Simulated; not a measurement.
**CoRu: density, localisation and related maps**

```
Co Ru
1.0
     4.86521    0.00000    0.00000
     0.00000    4.86521    0.00000
     0.00000    0.00000    4.86521
Co Ru
4 4
Direct
  0.00000 0.00000 0.00000
  0.50000 0.50000 0.00000
  0.50000 0.00000 0.50000
  0.00000 0.50000 0.50000
  0.50000 0.00000 0.00000
  0.00000 0.50000 0.00000
  0.00000 0.00000 0.50000
  0.50000 0.50000 0.50000
```

Space group Fm-3m; a structure generated by program, which may or may not match a known phase; spin-polarised.

The calculation used DFT PBE, scalar-relativistic, plane waves, PAW.

The density is the valence pseudo-density of a PAW calculation; it isn't the true density close to the nuclei.

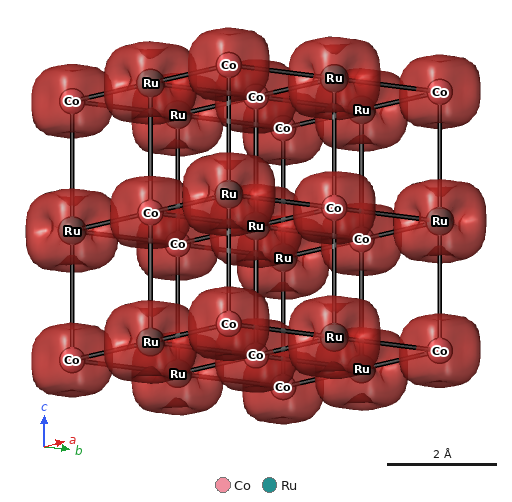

Figure 1. Isosurfaces of the spin density (up minus down) at +0.2 (blue) and −0.2 e/Å³ (red), seen at an oblique angle. Sticks mark near contacts.

Q: Which atoms carry the moments, and with what signs?

A: The spin density sits on Co: −1.7 μB (×4); Ru: −1.2 μB (×4) in one cell of 8 atoms: parallel moments (a ferromagnetic arrangement) in this solution. The cell of the calculation (2 atoms) carries 3.0 μB of net spin moment. Only one sign reaches the isovalue.

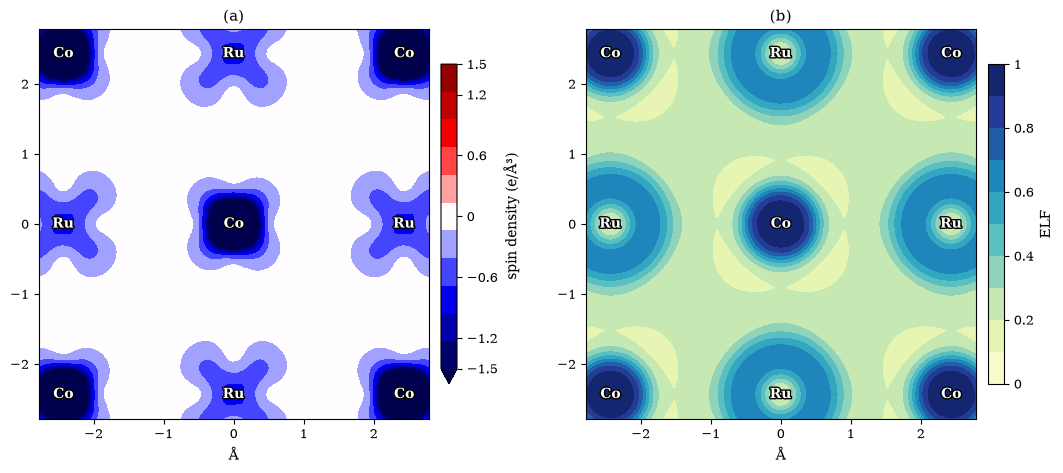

Figure 2. (a) magnetisation density (up minus down); (b) ELF on the (100) plane of the conventional cell.

Q: Read the bonding off the picture.

A: Atoms in the plane: Co and Ru. Co–Ru (2.43 Å): the ELF is about 0.25 at the midpoint: no shared electron pair shows on this line. The features right at Co and Ru lie inside the PAW spheres, where the map follows smoothed inner orbitals and isn't to be read closely.

Q: Metal or insulator at this level of theory?

A: It has no gap at the Fermi level in this calculation.

Run time: the PBE cell relaxation behind this (2 atoms in its input) needed 3.2 min on one thread of Intel Xeon at 2.5 GHz (Skylake/Cascade Lake), with a peak memory of 0.59 GiB. Launch command: `dft run input.yaml --threads 1 --pin off --max-ram 2560MiB --backend cpu --events-out ev --progress --plain --runs-dir out`. The host was shared, and the program was a development build.
